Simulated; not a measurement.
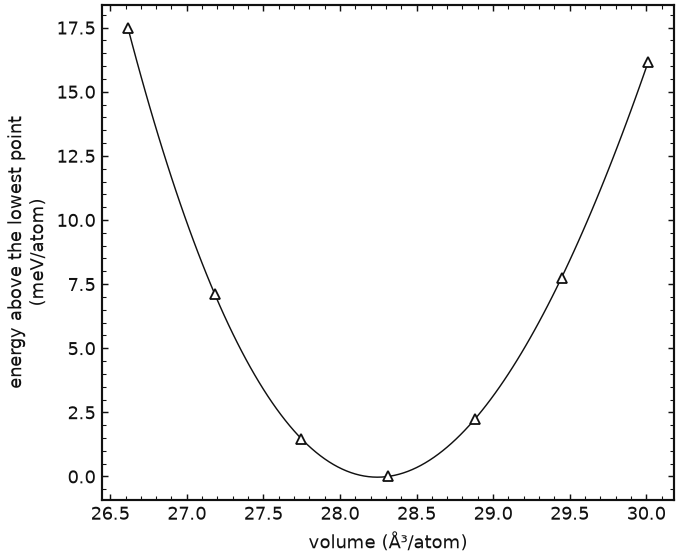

The picture above shows the energy above the lowest point against volume for Te, space group Fm-3m (No. 225) (one of a set of cubic test structures, which need not be the stable phase).

How it was computed, with a development build: equation of state of a cubic crystal from periodic Kohn-Sham density functional theory without spin, third-order Birch-Murnaghan fit to the free energies; pressure corrected for the finite basis. Level: PBE.

```
                setting                   value
         structure type                     fcc
          atoms in cell                       1
     space group number                     225
       lattice centring  face-centred primitive
                 k mesh                13×13×13
      occupation method             Fermi–Dirac
       occupation width              0.06123 eV
            wave cutoff                  700 eV
               datasets                hard PAW
      density tolerance                1e-09 eV
                  bands                      12
   density cutoff ratio                       4
search for lower states                 default
```

From this curve and the settings, what does the calculation give for the pressure at the same points?

The pressure falls from 3.656 GPa at volume 26.62 Å³/atom to −2.763 GPa at 30.01 Å³/atom, and changes sign near 28.25 Å³/atom.

```json
{"volume (Å³/atom)": "26.62", "pressure (GPa)": "3.656"}
{"volume (Å³/atom)": "27.18", "pressure (GPa)": "2.240"}
{"volume (Å³/atom)": "27.75", "pressure (GPa)": "0.980"}
{"volume (Å³/atom)": "28.31", "pressure (GPa)": "-0.130"}
{"volume (Å³/atom)": "28.88", "pressure (GPa)": "-1.114"}
{"volume (Å³/atom)": "29.45", "pressure (GPa)": "-1.988"}
{"volume (Å³/atom)": "30.01", "pressure (GPa)": "-2.763"}
```

Caveats: cubic model structure, not the ambient form; modest k-mesh, values are not fully converged in k.
